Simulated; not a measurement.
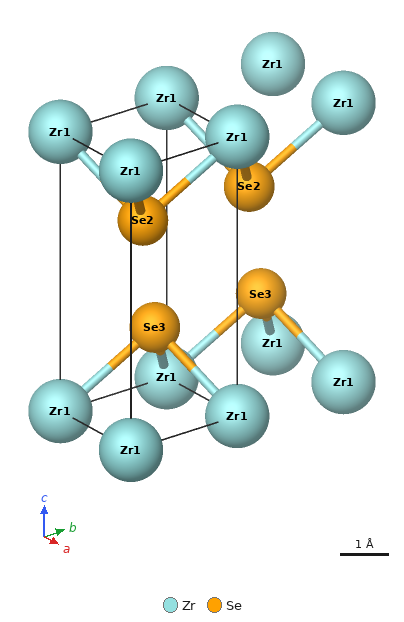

The structure (ball-and-stick view of the cell of the calculation, repeated 1 × 2 × 1, seen slightly off an axis; atoms are numbered from 1 in the order of the input).

# What a change does: single-point calculation on ZrSe$_{2}$

System: ZrSe$_{2}$ (3 atoms in the cell).
Method of run 1: DFT PBE0, scalar-relativistic, plane waves, PAW, no spin polarisation.

The structure was built on a prototype by a generator; it need not be a known phase. Text and figures count atoms from 1; the logs count them from 0 in places.

Input, run 1:
```yaml
crystal:
  lattice:
    - [3.7354124267, -2.8e-09, 0.0]
    - [-1.8677062109, 3.2349620565, 0.0]
    - [0.0, 0.0, 6.032218473]
  atoms:
    - { symbol: Zr, position: [0.0, 0.0, 0.0] }
    - { symbol: Se, position: [0.6666666667, 0.3333333333, 0.7349995636] }
    - { symbol: Se, position: [0.3333333333, 0.6666666667, 0.2650004364] }
basis:
  ecutwfc: 420
kpoints:
  mp_grid: { grid: [6, 6, 4] }
  band_path:
    path:
      - [0.0, 0.0, 0.0]
      - [0.5, 0.0, 0.0]
      - [0.3333333333, 0.3333333333, 0.0]
      - [0.0, 0.0, 0.5]
      - [0.5, 0.0, 0.5]
      - [0.3333333333, 0.3333333333, 0.5]
      - [0.0, 0.46666667, -0.5]
    npoints: 1
hamiltonian:
  xc: pbe0
scf:
  occupations: { method: gaussian, width: 0.1 }
  n_extra_bands: 4
output:
  eigenvalues: true
```

Launched with:
```bash
dft run input.yaml --threads 2 --pin off --max-ram 5120MiB --backend cpu --events-out ev --progress --plain --runs-dir out
```

Hardware: 2 threads of Arm Neoverse V2, 128 GiB of memory available, shared host.

Output, shortened to warnings, some set-up lines, iterations and results (run 1):
```
Basis set: ecut = 420 eV, 1413 PW (Γ)
Symmetry: 12 space group operations
k-points: 24 of 144
Initial density: superposition of atomic densities (neutral atoms: chi_scale 0, normalization atom), corrected by the library's trained network
[...]
SCF iter   1: F=—  HF=-15125.977535 eV  |F-HF|=—  |Δ(HF+E_count)|=         —  Δρ=1.72e-3  dr2=4.42e-3  ethr=1.77e-3  ⟨swp⟩=5.3  Hψ=2299  notcnv=0
SCF iter   2: F=—  HF=-15125.977930 eV  |F-HF|=—  |Δ(HF+E_count)|=   3.95e-4  Δρ=8.28e-4  dr2=9.22e-4  ethr=1.01e-5  ⟨swp⟩=3.9  Hψ=1561  notcnv=0
SCF iter   3: F=—  HF=-15125.978096 eV  |F-HF|=—  |Δ(HF+E_count)|=   1.66e-4  Δρ=4.78e-4  dr2=4.32e-4  ethr=2.10e-6  ⟨swp⟩=4.4  Hψ=1480  notcnv=0
SCF iter   4: F=—  HF=-15125.978028 eV  |F-HF|=—  |Δ(HF+E_count)|=   6.81e-5  Δρ=1.36e-4  dr2=2.63e-5  ethr=5.79e-8  ⟨swp⟩=3.7  Hψ=2550  notcnv=0
SCF iter   5: F=—  HF=-15125.978032 eV  |F-HF|=—  |Δ(HF+E_count)|=   4.12e-6  Δρ=6.06e-5  dr2=2.38e-6  ethr=5.79e-8  ⟨swp⟩=3.0  Hψ=1300  notcnv=0
[... 15 lines ...]
SCF iter   3: F=—  HF=-15131.171709 eV  |F-HF|=—  |Δ(HF+E_count)|=   4.69e-7  Δρ=8.32e-6  dr2=1.20e-5  ethr=1.60e-9  ⟨swp⟩=3.0  Hψ=1550  notcnv=0
SCF iter   4: F=—  HF=-15131.172003 eV  |F-HF|=—  |Δ(HF+E_count)|=   2.94e-4  Δρ=3.09e-5  dr2=1.16e-6  ethr=2.59e-10  ⟨swp⟩=4.6  Hψ=2313  notcnv=0
SCF iter   5: F=—  HF=-15131.172002 eV  |F-HF|=—  |Δ(HF+E_count)|=   3.05e-7  Δρ=3.99e-6  dr2=2.02e-7  ethr=2.59e-10  ⟨swp⟩=4.0  Hψ=1586  notcnv=0
SCF iter   6: F=-15131.172003 eV  HF=-15131.172004 eV  |F-HF|=5.61e-8  |Δ(HF+E_count)|=   1.06e-6  Δρ=7.72e-6  dr2=8.27e-8  ethr=2.98e-11  ⟨swp⟩=4.5  Hψ=2024  notcnv=0
SCF 3 converged in 6 iterations: F = -15131.172003 eV  dr2 = 8.27e-8
hybrid outer 2: dexx = +5.722e-6 eV, tail = 2.62e-7 eV, Δε = 3.35e-3 eV (about 2.35e-4 eV left of the loop's levels)
NSCF: frozen V_eff on 7 k-points
hybrid SCF converged: 2 outer / 14 inner (+8 warm-up), last move |dexx| = 5.72e-6 eV, tail = 2.62e-7 eV
Stability not checked: this state was not tested for a lower state beside it, because the functional holds exact exchange (a hybrid, or Hartree-Fock), whose exchange loop this test does not read (fock_operator; see scf.lower_state_search)
Free energy (F): -15131.172004 eV
Frozen-core exchange: fock
Harris-Foulkes:  -15131.172004 eV  (|F-HF|=5.61e-8)
Internal energy: -15131.172004 eV  (E = F + TS)
E sigma→0 (E₀):  -15131.172004 eV
Fermi energy:    9.687258 eV
--- Per-component energies (eV) ---
  E_band       = -998.762508
  E_kinetic    = 568.914092
  E_local      = -5583.394004  (includes V_loc(G=0)·N_el)
  E_nonlocal   = -1116.305770
  E_hartree    = 2648.150605
  E_xc         = -286.461806
  E_vxc        = -300.535340  (∫ρ·V_xc dr)
  E_exx        = -186.339292  (= α·E_x^exact, valence–valence)
  E_paw        = -6675.215416  (= ΣΔE_a)
  E_vpaw       = 508.941285  (= ΣTr[D̂ρ^β])
  E_aug_tail   = -0.001166  (compensation charges beyond the density's cutoff)
  E_ewald      = -4497.946126
  E_core_change = -2.573121  (= ΣΔE_core)
  E_smearing   = -0.000000  (= −TS)
  E_closure    = -0.000000  (closes the sum)
  Σ components = -15131.172004   (vs F -15131.172004, Δ=0.00e0)
```

The input of run 2 differs as follows (lines with − go, lines with + come):
```diff
-  mp_grid: { grid: [6, 6, 4] }
+  mp_grid: { grid: [15, 15, 8] }
-  xc: pbe0
+  xc: lda
+  forces: true
+  stress: true
```

Predict how the results change.

The total energies belong to different methods, so their difference says nothing on which is more stable or more accurate. The gap of 1.25 eV on the mesh closes. The functional changes from PBE0 to LDA. The SCF takes 7 iterations against 22. The irreducible k-points go from 24 to 192. On the same kind of shared host run 2 took about 0.098 times as long.

Output, shortened to warnings, some set-up lines, iterations and results (run 2):
```
Basis set: ecut = 420 eV, 1413 PW (Γ)
Symmetry: 12 space group operations
k-points: 192 of 1800
Initial density: superposition of atomic densities (neutral atoms: chi_scale 0, normalization atom), corrected by the library's trained network
[...]
SCF iter   1: F=—  HF=-14848.017934 eV  |F-HF|=—  |Δ(HF+E_count)|=         —  Δρ=4.57e-3  dr2=5.63e-3  ethr=1.77e-3  ⟨swp⟩=5.2  Hψ=18820  notcnv=0
SCF iter   2: F=—  HF=-14848.016953 eV  |F-HF|=—  |Δ(HF+E_count)|=   9.82e-4  Δρ=2.63e-3  dr2=2.09e-3  ethr=1.28e-5  ⟨swp⟩=2.0  Hψ=8730  notcnv=0
SCF iter   3: F=—  HF=-14848.016768 eV  |F-HF|=—  |Δ(HF+E_count)|=   1.85e-4  Δρ=4.20e-4  dr2=1.49e-4  ethr=4.74e-6  ⟨swp⟩=2.0  Hψ=9225  notcnv=0
SCF iter   4: F=—  HF=-14848.016764 eV  |F-HF|=—  |Δ(HF+E_count)|=   4.16e-6  Δρ=1.45e-4  dr2=5.64e-5  ethr=3.38e-7  ⟨swp⟩=2.9  Hψ=9157  notcnv=0
SCF iter   5: F=—  HF=-14848.016758 eV  |F-HF|=—  |Δ(HF+E_count)|=   5.29e-6  Δρ=7.00e-5  dr2=1.08e-5  ethr=1.28e-7  ⟨swp⟩=3.0  Hψ=9263  notcnv=0
SCF iter   6: F=—  HF=-14848.016757 eV  |F-HF|=—  |Δ(HF+E_count)|=   1.76e-6  Δρ=2.55e-5  dr2=1.99e-6  ethr=2.44e-8  ⟨swp⟩=2.0  Hψ=6520  notcnv=0
SCF iter   7: F=-14848.016756 eV  HF=-14848.016756 eV  |F-HF|=3.18e-8  |Δ(HF+E_count)|=   3.16e-7  Δρ=5.98e-6  dr2=6.92e-8  ethr=2.27e-10  ⟨swp⟩=3.0  Hψ=19137  notcnv=0
SCF 1 converged in 7 iterations: F = -14848.016756 eV  dr2 = 6.92e-8
NSCF: frozen V_eff on 7 k-points
SCF converged after 7 iterations
Free energy (F): -14848.016756 eV
Harris-Foulkes:  -14848.016756 eV  (|F-HF|=3.18e-8)
Internal energy: -14848.015767 eV  (E = F + TS)
E sigma→0 (E₀):  -14848.016262 eV
Entropy (-TS):   -0.000989 eV (-0.330 meV/atom)
Fermi energy:    9.444022 eV
--- Per-component energies (eV) ---
  E_band       = -876.352588
  E_kinetic    = 572.088617
  E_local      = -5611.442569  (includes V_loc(G=0)·N_el)
  E_nonlocal   = -1096.343980
  E_hartree    = 2651.644936
  E_xc         = -368.776395
  E_vxc        = -389.002033  (∫ρ·V_xc dr)
  E_paw        = -6502.044188  (= ΣΔE_a)
  E_vpaw       = 345.056236  (= ΣTr[D̂ρ^β])
  E_aug_tail   = -0.001189  (compensation charges beyond the density's cutoff)
  E_ewald      = -4497.946126
  E_core_change = 4.805125  (= ΣΔE_core)
  E_smearing   = -0.000989  (= −TS)
  E_closure    = 0.000000  (closes the sum)
  Σ components = -14848.016756   (vs F -14848.016756, Δ=0.00e0)
--- Forces (eV/Å), atoms counted from 1 ---
  atom   1  Zr     0.00000000    -0.00000000     0.00000000
  atom   2  Se     0.00000000    -0.00000000     0.32407717
  atom   3  Se    -0.00000000     0.00000000    -0.32407717
  max |Σ_I F_I| component: 4.63e-18 eV/Å
--- Stress (GPa, compression-positive) ---
       -2.774392       0.000000      -0.000000
        0.000000      -2.774392      -0.000000
       -0.000000      -0.000000      -2.768120
  P = ⅓ Tr σ = -2.7723 GPa (-27.723 kbar)
```

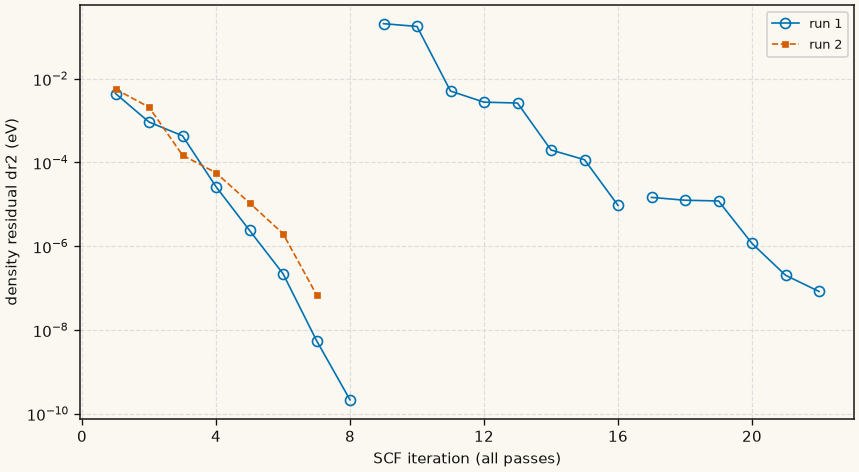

Convergence of the two runs: density residual dr2 against the SCF iteration. A break in a curve parts two SCF passes. Run 1 takes 22 iterations in all, and run 2 takes 7.

The two runs side by side:

| quantity | run 1 | run 2 |
| --- | --- | --- |
| outcome | converged | converged |
| free energy per atom (eV) | −5043.7240 | −4949.3389 |
| gap on the mesh (eV) | 1.25 | 0.00 |
| SCF iterations | 22 | 7 |
| irreducible k-points | 24 | 192 |
| plane waves at Γ | 1413 | 1413 |
| pressure (GPa) | – | −2.77 |
| largest force (eV/Å) | – | 0.324 |
| wall time (shared host) | 2 min | 12 s |
